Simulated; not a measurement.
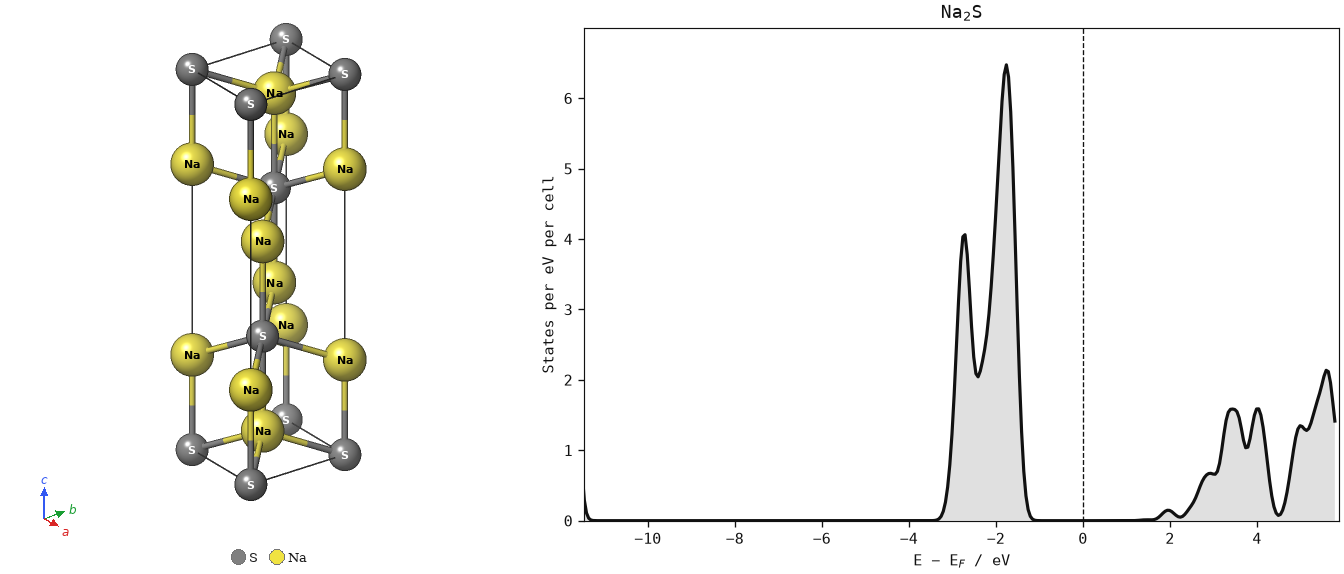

Write a caption that states what the plot shows.

Density of states of Na2S, space group R-3m (No. 166), 3 atoms in the cell, antifluorite type, shear (111) strain +3.9%, beside the structure. DFT, r2SCAN, plane waves, PAW, no spin polarisation, 8×8×8 k mesh, 500 eV cutoff. Energies are counted from the Fermi level, put mid-gap where there is a gap. The curve is built from the levels of the k mesh with Gaussians 0.3 eV wide, which also blur the band edges.

There is a gap; over the k points computed it is 2.91 eV (direct among those points). The upper group of valence states starts about 1.6 eV under the valence-band top (which lies at −1.5 eV on this axis), with a gap beneath it; it holds about 6 electrons a cell. Within the window shown, the tallest peak of the filled states lies 0.3 eV under the valence-band top, at about 6.5 states per eV and cell.

Timing: the r2SCAN single point behind this (3 atoms in its input) took 5.9 s (wall time) on 4 threads of Arm Neoverse N1. The host was shared, so the time is rough. The program was a development build.
